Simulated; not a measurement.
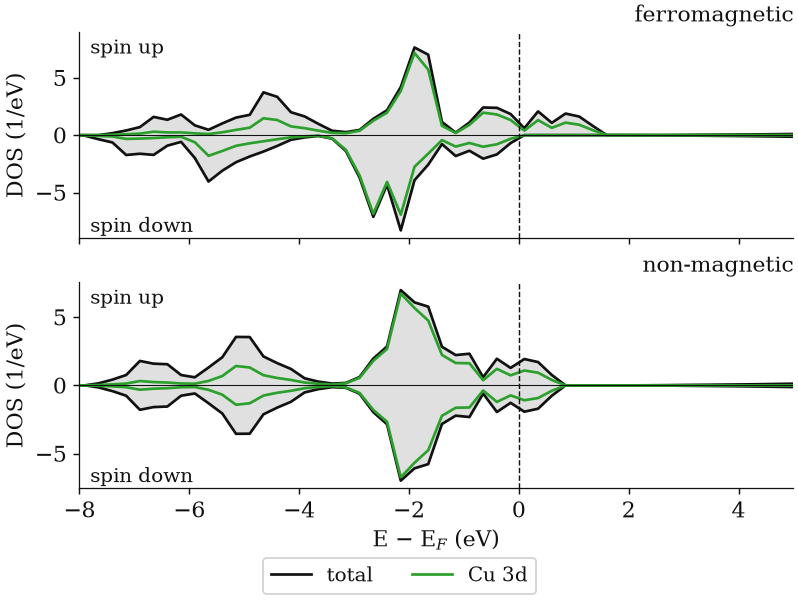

Spin-resolved densities of states of CuO, space group Fm-3m (No. 225), 4 atoms in the cell, a structure borrowed from another compound, in two magnetic states on the same cell (spin down negative; each from its own Fermi level). Level of theory: DFT with r2SCAN, PAW plane waves, spin-polarised, 7×7×7 k mesh, 500 eV cutoff, Gaussian smearing of 0.032 eV.

> How does the magnetic order change the electronic structure?

Ferromagnetic: net moment 2.0 μB, local moments 2.1 μB in all, half-metal; non-magnetic: metal.

> Which of these states is lowest in energy?

The ferromagnetic one; the non-magnetic state lies 27 meV an atom higher. Other orders weren't compared here.

The structure was built from a prototype or by substitution, so it need not be a known phase.

Cost: of two timed runs behind this (inputs of 4 atoms), the shorter took 2.5 min of wall time and the longer 3.9 min, on one thread (processor not recorded). The program was a development build.
